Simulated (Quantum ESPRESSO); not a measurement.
## CuO: projected density-of-states run (part 1 of 2)

- system: CuO (F-43m, 2 atoms in the cell)
- method: Kohn-Sham DFT of a periodic cell, LDA, DFT+U, GBRV 1.5 LDA, spin-polarised (Quantum ESPRESSO 7.5)

The structure was built on a prototype by a generator; it need not be a known phase.

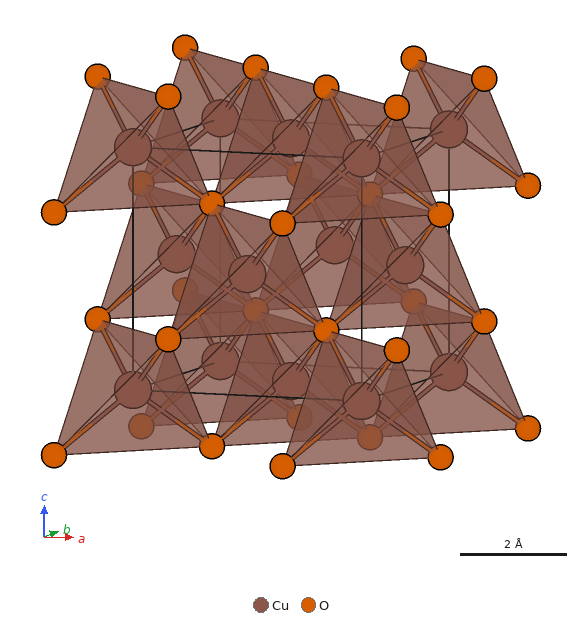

Fig. 1: The input geometry (polyhedral view of the cell 4 times as large as that of the calculation, set on its symmetry axes, seen slightly off an axis; polyhedra are completed across the faces of the cell).

## Input
```
&CONTROL
  calculation = 'scf'
  prefix = 'pwscf'
  outdir = './tmp'
  pseudo_dir = './pseudo'
  tprnfor = .true.
  disk_io = 'low'
/
&SYSTEM
  ibrav = 0
  nat = 2
  ntyp = 2
  ecutwfc = 45
  ecutrho = 360
  nbnd = 22
  occupations = 'smearing'
  smearing = 'gaussian'
  degauss = 0.00367493
  nspin = 2
  starting_magnetization(1) = 0.0526
  starting_magnetization(2) = 0
  nosym = .true.
/
&ELECTRONS
  conv_thr = 5d-07
  electron_maxstep = 100
  mixing_beta = 0.3
  mixing_ndim = 12
  startingpot = 'file'
  mixing_fixed_ns = 8
/
ATOMIC_SPECIES
Cu    63.5460 cu_lda_v1.2.uspp.F.UPF
O     15.9990 o_lda_v1.2.uspp.F.UPF
CELL_PARAMETERS angstrom
   0.0000000000    2.3272527300    2.3272527300
   2.3272527300    0.0000000000    2.3272527300
   2.3272527300    2.3272527300    0.0000000000
ATOMIC_POSITIONS crystal
Cu     0.0000000000    0.0000000000    0.0000000000
O      0.2500000000    0.2500000000    0.2500000000
K_POINTS automatic
5 5 5 0 0 0
HUBBARD {ortho-atomic}
U Cu-3d 8.0
```

## File nscf.in
```
&CONTROL
  calculation = 'nscf'
  prefix = 'pwscf'
  outdir = './tmp'
  pseudo_dir = './pseudo'
  disk_io = 'low'
/
&SYSTEM
  ibrav = 0
  nat = 2
  ntyp = 2
  ecutwfc = 45
  ecutrho = 360
  nbnd = 22
  occupations = 'tetrahedra_opt'
  nspin = 2
  starting_magnetization(1) = 0.0526
  starting_magnetization(2) = 0
  nosym = .true.
/
&ELECTRONS
  conv_thr = 1d-08
  electron_maxstep = 100
  mixing_beta = 0.3
  mixing_ndim = 12
  startingpot = 'file'
  mixing_fixed_ns = 8
/
ATOMIC_SPECIES
Cu    63.5460 cu_lda_v1.2.uspp.F.UPF
O     15.9990 o_lda_v1.2.uspp.F.UPF
CELL_PARAMETERS angstrom
   0.0000000000    2.3272527300    2.3272527300
   2.3272527300    0.0000000000    2.3272527300
   2.3272527300    2.3272527300    0.0000000000
ATOMIC_POSITIONS crystal
Cu     0.0000000000    0.0000000000    0.0000000000
O      0.2500000000    0.2500000000    0.2500000000
K_POINTS automatic
8 8 8 0 0 0
HUBBARD {ortho-atomic}
U Cu-3d 8.0
```

## File projwfc.in
```
&PROJWFC
  prefix = 'pwscf'
  outdir = './tmp'
  filpdos = 'p'
  Emin = -7
  Emax = 18
  DeltaE = 0.05
/
```

## File start.in
```
&CONTROL
  calculation = 'scf'
  prefix = 'pwscf'
  outdir = './tmp'
  pseudo_dir = './pseudo'
  disk_io = 'nowf'
/
&SYSTEM
  ibrav = 0
  nat = 2
  ntyp = 2
  ecutwfc = 45
  ecutrho = 360
  nbnd = 22
  occupations = 'smearing'
  smearing = 'gaussian'
  degauss = 0.00367493
  nspin = 2
  starting_magnetization(1) = 0.0526
  starting_magnetization(2) = 0
  nosym = .true.
/
&ELECTRONS
  conv_thr = 5d-07
  electron_maxstep = 1
  mixing_beta = 0.3
  mixing_ndim = 12
  scf_must_converge = .false.
/
ATOMIC_SPECIES
Cu    63.5460 cu_lda_v1.2.uspp.F.UPF
O     15.9990 o_lda_v1.2.uspp.F.UPF
CELL_PARAMETERS angstrom
   0.0000000000    2.3272527300    2.3272527300
   2.3272527300    0.0000000000    2.3272527300
   2.3272527300    2.3272527300    0.0000000000
ATOMIC_POSITIONS crystal
Cu     0.0000000000    0.0000000000    0.0000000000
O      0.2500000000    0.2500000000    0.2500000000
K_POINTS automatic
5 5 5 0 0 0
HUBBARD {ortho-atomic}
U Cu-3d 8.0
```

Launched with:
```bash
OMP_NUM_THREADS=1 pw.x -in start.in > start.out
cp occup.txt tmp/pwscf.save/occup.txt
OMP_NUM_THREADS=1 pw.x -in pw.in > pw.out
OMP_NUM_THREADS=1 pw.x -in nscf.in > nscf.out
OMP_NUM_THREADS=1 projwfc.x -in projwfc.in > projwfc.out
```

## The program's output
```
This program is part of the open-source Quantum ESPRESSO suite
     for quantum simulation of materials; please cite
         "P. Giannozzi et al., J. Phys.:Condens. Matter 21 395502 (2009);
         "P. Giannozzi et al., J. Phys.:Condens. Matter 29 465901 (2017);
         "P. Giannozzi et al., J. Chem. Phys. 152 154105 (2020);
          URL
     in publications or presentations arising from this work. More details at

     G-vector sticks info
     --------------------
     sticks:   dense  smooth     PW     G-vecs:    dense   smooth      PW
     Sum         955     475    151                19603     6879    1243

     Using Slab Decomposition

     bravais-lattice index     =            0
     lattice parameter (alat)  =       6.2195  a.u.
     unit-cell volume          =     170.1207 (a.u.)^3
     number of atoms/cell      =            2
     number of atomic types    =            2
     number of electrons       =        25.00
     number of Kohn-Sham states=           22
     kinetic-energy cutoff     =      45.0000  Ry
     charge density cutoff     =     360.0000  Ry
     scf convergence threshold =      5.0E-07
     mixing beta               =       0.3000
     number of iterations used =           12  plain     mixing
     Exchange-correlation= SLA  PZ   NOGX NOGC
                           (   1   1   0   0   0   0   0)
     Hubbard projectors: ortho-atomic
     Hubbard parameters of DFT+U (Dudarev formulation) in eV:
     U(Cu-3d) =  8.0000

     Internal variables: lda_plus_u =T, lda_plus_u_kind = 0

     Internal variables: orbital_resolved =F, hub_pot_fix =F, apply_U = F

     celldm(1)=   6.219528  celldm(2)=   0.000000  celldm(3)=   0.000000
     celldm(4)=   0.000000  celldm(5)=   0.000000  celldm(6)=   0.000000

     crystal axes: (cart. coord. in units of alat)
               a(1) = (   0.000000   0.707107   0.707107 )
               a(2) = (   0.707107   0.000000   0.707107 )
               a(3) = (   0.707107   0.707107   0.000000 )

     reciprocal axes: (cart. coord. in units 2 pi/alat)
               b(1) = ( -0.707107  0.707107  0.707107 )
               b(2) = (  0.707107 -0.707107  0.707107 )
               b(3) = (  0.707107  0.707107 -0.707107 )

     PseudoPot. # 1 for Cu read from file:
     cu_lda_v1.2.uspp.F.UPF
     Pseudo is Ultrasoft + core correction, Zval = 19.0
     Generated by new atomic code, or converted to UPF format
     Using radial grid of  867 points,  6 beta functions with:
                l(1) =   0
                l(2) =   0
                l(3) =   1
                l(4) =   1
                l(5) =   2
                l(6) =   2
     Q(r) pseudized with  8 coefficients,  rinner =    1.150   1.150   1.150
                                                       1.150   1.150

     PseudoPot. # 2 for O  read from file:
     o_lda_v1.2.uspp.F.UPF
     Pseudo is Ultrasoft + core correction, Zval =  6.0
     Generated by new atomic code, or converted to UPF format
     Using radial grid of  737 points,  5 beta functions with:
                l(1) =   0
                l(2) =   0
                l(3) =   1
                l(4) =   1
                l(5) =   2
     Q(r) pseudized with  8 coefficients,  rinner =    0.900   0.900   0.900
                                                       0.900   0.900

     atomic species   valence    mass     pseudopotential
     Cu               19.00    63.54600     Cu( 1.00)
     O                 6.00    15.99900     O ( 1.00)

     Starting magnetic structure
     atomic species   magnetization
     Cu              0.053
     O               0.000

     No symmetry found

   Cartesian axes

     site n.     atom                  positions (alat units)
         1        Cu     tau(   1) = (   0.0000000   0.0000000   0.0000000  )
         2        O      tau(   2) = (   0.3535534   0.3535534   0.3535534  )

     number of k points=    63  Gaussian smearing, width (Ry)=  0.0037
                       cart. coord. in units 2pi/alat
        k(    1) = (   0.0000000   0.0000000   0.0000000), wk =   0.0080000
        k(    2) = (   0.1414214   0.1414214  -0.1414214), wk =   0.0160000
        k(    3) = (   0.2828427   0.2828427  -0.2828427), wk =   0.0160000
        k(    4) = (   0.1414214  -0.1414214   0.1414214), wk =   0.0160000
        k(    5) = (   0.2828427  -0.0000000   0.0000000), wk =   0.0160000
        k(    6) = (   0.4242641   0.1414214  -0.1414214), wk =   0.0160000
        k(    7) = (  -0.1414214  -0.4242641   0.4242641), wk =   0.0160000
        k(    8) = (   0.0000000  -0.2828427   0.2828427), wk =   0.0160000
        k(    9) = (   0.2828427  -0.2828427   0.2828427), wk =   0.0160000
        k(   10) = (   0.4242641  -0.1414214   0.1414214), wk =   0.0160000
        k(   11) = (   0.5656854  -0.0000000   0.0000000), wk =   0.0160000
        k(   12) = (   0.0000000  -0.5656854   0.5656854), wk =   0.0160000
        k(   13) = (   0.1414214  -0.4242641   0.4242641), wk =   0.0160000
        k(   14) = (  -0.1414214   0.1414214   0.1414214), wk =   0.0160000
        k(   15) = (  -0.0000000   0.2828427   0.0000000), wk =   0.0160000
        k(   16) = (   0.1414214   0.4242641  -0.1414214), wk =   0.0160000
        k(   17) = (  -0.4242641  -0.1414214   0.4242641), wk =   0.0160000
        k(   18) = (  -0.2828427   0.0000000   0.2828427), wk =   0.0160000
        k(   19) = (  -0.0000000  -0.0000000   0.2828427), wk =   0.0160000
        k(   20) = (   0.1414214   0.1414214   0.1414214), wk =   0.0160000
        k(   21) = (   0.2828427   0.2828427   0.0000000), wk =   0.0160000
        k(   22) = (  -0.2828427  -0.2828427   0.5656854), wk =   0.0160000
        k(   23) = (  -0.1414214  -0.1414214   0.4242641), wk =   0.0160000
        k(   24) = (   0.1414214  -0.1414214   0.4242641), wk =   0.0160000
        k(   25) = (   0.2828427  -0.0000000   0.2828427), wk =   0.0160000
        k(   26) = (   0.4242641   0.1414214   0.1414214), wk =   0.0160000
        k(   27) = (  -0.1414214  -0.4242641   0.7071068), wk =   0.0160000
        k(   28) = (   0.0000000  -0.2828427   0.5656854), wk =   0.0160000
        k(   29) = (  -0.4242641   0.4242641  -0.1414214), wk =   0.0160000
        k(   30) = (  -0.2828427   0.5656854  -0.2828427), wk =   0.0160000
        k(   31) = (  -0.1414214   0.7071068  -0.4242641), wk =   0.0160000
        k(   32) = (  -0.7071068   0.1414214   0.1414214), wk =   0.0160000
        k(   33) = (  -0.5656854   0.2828427  -0.0000000), wk =   0.0160000
        k(   34) = (  -0.2828427   0.2828427   0.0000000), wk =   0.0160000
        k(   35) = (  -0.1414214   0.4242641  -0.1414214), wk =   0.0160000
        k(   36) = (   0.0000000   0.5656854  -0.2828427), wk =   0.0160000
        k(   37) = (  -0.5656854  -0.0000000   0.2828427), wk =   0.0160000
        k(   38) = (  -0.4242641   0.1414214   0.1414214), wk =   0.0160000
        k(   39) = (  -0.2828427   0.2828427   0.2828427), wk =   0.0160000
        k(   40) = (  -0.1414214   0.4242641   0.1414214), wk =   0.0160000
        k(   41) = (  -0.0000000   0.5656854   0.0000000), wk =   0.0160000
        k(   42) = (  -0.5656854   0.0000000   0.5656854), wk =   0.0160000
        k(   43) = (  -0.4242641   0.1414214   0.4242641), wk =   0.0160000
        k(   44) = (  -0.1414214   0.1414214   0.4242641), wk =   0.0160000
        k(   45) = (  -0.0000000   0.2828427   0.2828427), wk =   0.0160000
        k(   46) = (   0.1414214   0.4242641   0.1414214), wk =   0.0160000
        k(   47) = (  -0.4242641  -0.1414214   0.7071068), wk =   0.0160000
        k(   48) = (  -0.2828427   0.0000000   0.5656854), wk =   0.0160000
        k(   49) = (  -0.0000000  -0.0000000   0.5656854), wk =   0.0160000
        k(   50) = (   0.1414214   0.1414214   0.4242641), wk =   0.0160000
        k(   51) = (   0.2828427   0.2828427   0.2828427), wk =   0.0160000
        k(   52) = (  -0.2828427  -0.2828427   0.8485281), wk =   0.0160000
        k(   53) = (  -0.1414214  -0.1414214   0.7071068), wk =   0.0160000
        k(   54) = (  -0.5656854   0.5656854  -0.0000000), wk =   0.0160000
        k(   55) = (  -0.4242641   0.7071068  -0.1414214), wk =   0.0160000
        k(   56) = (  -0.2828427   0.8485281  -0.2828427), wk =   0.0160000
        k(   57) = (  -0.8485281   0.2828427   0.2828427), wk =   0.0160000
        k(   58) = (  -0.7071068   0.4242641   0.1414214), wk =   0.0160000
        k(   59) = (  -0.4242641   0.4242641   0.1414214), wk =   0.0160000
        k(   60) = (  -0.2828427   0.5656854   0.0000000), wk =   0.0160000
        k(   61) = (  -0.1414214   0.7071068  -0.1414214), wk =   0.0160000
        k(   62) = (  -0.7071068   0.1414214   0.4242641), wk =   0.0160000
        k(   63) = (  -0.5656854   0.2828427   0.2828427), wk =   0.0160000

     Dense  grid:    19603 G-vectors     FFT dimensions: (  40,  40,  40)

     Smooth grid:     6879 G-vectors     FFT dimensions: (  27,  27,  27)

     Check: negative core charge=   -0.000002
     Generating pointlists ...
     new r_m :   0.2526 (alat units)  1.5711 (a.u.) for type    1
     new r_m :   0.2526 (alat units)  1.5711 (a.u.) for type    2

     The initial density is read from file :
     ./tmp/pwscf.save/charge-density

     Number of Hubbard iterations with fixed ns =  8

     STARTING HUBBARD OCCUPATIONS:

     =================== HUBBARD OCCUPATIONS ===================
     ------------------------ ATOM    1 ------------------------
     Tr[ns(  1)] (up, down, total) =   5.00000  4.00000  9.00000
     Atomic magnetic moment for atom   1 =   1.00000
     SPIN  1
     eigenvalues:
       1.000  1.000  1.000  1.000  1.000
     eigenvectors (columns):
       1.000  0.000  0.000  0.000  0.000
       0.000  1.000  0.000  0.000  0.000
       0.000  0.000  1.000  0.000  0.000
       0.000  0.000  0.000  1.000  0.000
       0.000  0.000  0.000  0.000  1.000
     occupation matrix ns (before diag.):
       1.000  0.000  0.000  0.000  0.000
       0.000  1.000  0.000  0.000  0.000
       0.000  0.000  1.000  0.000  0.000
       0.000  0.000  0.000  1.000  0.000
       0.000  0.000  0.000  0.000  1.000
     SPIN  2
     eigenvalues:
       0.000  1.000  1.000  1.000  1.000
     eigenvectors (columns):
      -0.114 -0.413 -0.152  0.674 -0.582
      -0.562 -0.686  0.262 -0.154  0.349
       0.581 -0.563 -0.505 -0.291  0.080
      -0.212  0.158 -0.587  0.458  0.613
       0.538 -0.134  0.556  0.476  0.396
     occupation matrix ns (before diag.):
       0.987 -0.064  0.066 -0.024  0.061
      -0.064  0.684  0.326 -0.119  0.302
       0.066  0.326  0.662  0.123 -0.312
      -0.024 -0.119  0.123  0.955  0.114
       0.061  0.302 -0.312  0.114  0.711

     Number of occupied Hubbard levels =    9.0000

     Atomic wfc used for Hubbard projectors are orthogonalized

     Starting wfcs are   17 randomized atomic wfcs +    5 random wfcs

     Self-consistent Calculation

     iteration #  1     ecut=    45.00 Ry     beta= 0.30
     Davidson diagonalization with overlap
     ethr =  1.00E-05,  avg # of iterations = 12.1

     =================== HUBBARD OCCUPATIONS ===================
     ------------------------ ATOM    1 ------------------------
     Tr[ns(  1)] (up, down, total) =   4.92700  4.93214  9.85914
     Atomic magnetic moment for atom   1 =  -0.00514
     SPIN  1
     eigenvalues:
       0.985  0.985  0.986  0.986  0.986
     eigenvectors (columns):
       0.131  0.991 -0.000 -0.001  0.000
       0.000 -0.000 -0.668  0.340  0.661
       0.000 -0.000  0.597 -0.286  0.750
       0.991 -0.131  0.000  0.000 -0.000
      -0.000  0.001  0.444  0.896 -0.012
     occupation matrix ns (before diag.):
       0.985 -0.000  0.000 -0.000 -0.000
      -0.000  0.986  0.000 -0.000  0.000
       0.000  0.000  0.986 -0.000 -0.000
      -0.000 -0.000 -0.000  0.985  0.000
      -0.000  0.000 -0.000  0.000  0.986
     SPIN  2
     eigenvalues:
       0.983  0.987  0.987  0.988  0.988
     eigenvectors (columns):
      -0.153 -0.880  0.449 -0.000 -0.000
      -0.548 -0.001 -0.187  0.002  0.815
       0.566  0.000  0.193 -0.678  0.426
      -0.284  0.474  0.833  0.000  0.001
       0.524 -0.000  0.178  0.735  0.392
     occupation matrix ns (before diag.):
       0.987 -0.000  0.000 -0.000  0.000
      -0.000  0.986  0.001 -0.001  0.001
       0.000  0.001  0.986  0.001 -0.001
      -0.000 -0.001  0.001  0.986  0.000
       0.000  0.001 -0.001  0.000  0.986

     Number of occupied Hubbard levels =    9.8591

     RESET ns to initial values (iter <= mixing_fixed_ns)

     total energy              =    -432.93179588 Ry
     estimated scf accuracy    <      15.63914588 Ry

     total magnetization       =     0.07 Bohr mag/cell
     absolute magnetization    =     0.11 Bohr mag/cell

     iteration #  2     ecut=    45.00 Ry     beta= 0.30
     Davidson diagonalization with overlap
     ethr =  1.00E-02,  avg # of iterations =  2.0

     RESET ns to initial values (iter <= mixing_fixed_ns)

     total energy              =    -435.48642484 Ry
     estimated scf accuracy    <       0.71860346 Ry

     total magnetization       =     1.00 Bohr mag/cell
     absolute magnetization    =     1.03 Bohr mag/cell

     iteration #  3     ecut=    45.00 Ry     beta= 0.30
     Davidson diagonalization with overlap
     ethr =  2.87E-03,  avg # of iterations =  1.2

     RESET ns to initial values (iter <= mixing_fixed_ns)

     total energy              =    -435.56813803 Ry
     estimated scf accuracy    <       0.04469701 Ry
```

The Quantum ESPRESSO run behind this (2 atoms in its input) took 74 s of wall time on one thread of AMD EPYC 9R45 (Zen 5). The host was shared with other jobs.
